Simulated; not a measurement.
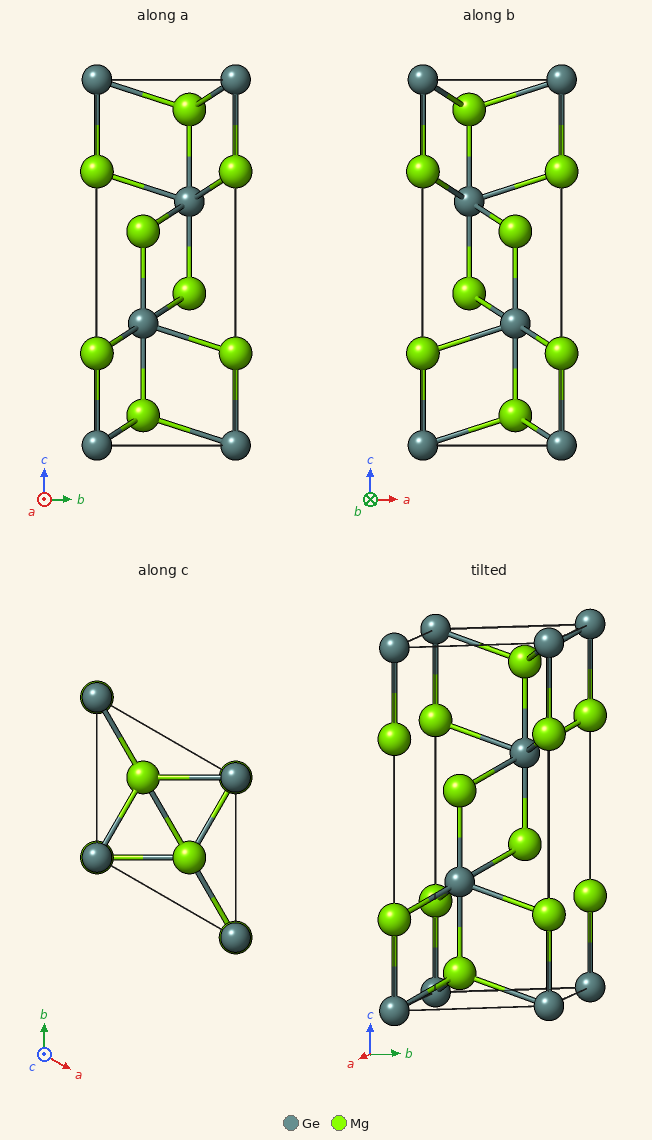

The crystal in a ball-and-stick representation, seen along the a axis, along the b axis, along the c axis and slightly off an axis. Lines trace the edges of the conventional unit cell.

Lattice parameters: a = 4.735 Å, b = 4.735 Å, c = 10.819 Å, α = 90.00°, β = 90.00°, γ = 120.00°. Put a along x and b in the xy plane.

From the views, write a POSCAR file, with free fractional coordinates to two decimals.

```
Ge Mg
1.0
     4.735    0.000    0.000
    -2.368    4.101    0.000
     0.000    0.000   10.819
Ge Mg
3 6
Direct
  0.00 0.00 0.00
  0.6667 0.3333 0.3333
  0.3333 0.6667 0.6667
  0.3333 0.6667 0.92
  0.3333 0.6667 0.42
  0.00 0.00 0.25
  0.00 0.00 0.75
  0.6667 0.3333 0.58
  0.6667 0.3333 0.08
```

Starting structure: a structure type filled with these elements by a generator (whether the compound takes this form wasn't checked). The cell was then strained or its atoms displaced on purpose. The program was used for an electronic-structure calculation on it.

Time and hardware: the PBE single point behind this (3 atoms in its input) took 1.6 s of wall time on 4 threads (processor not recorded). Launch command: `dft run input.yaml --threads 4 --pin off --max-ram 3686MiB --backend cpu --events-out ev --progress --plain --runs-dir out`. The program was a development build.
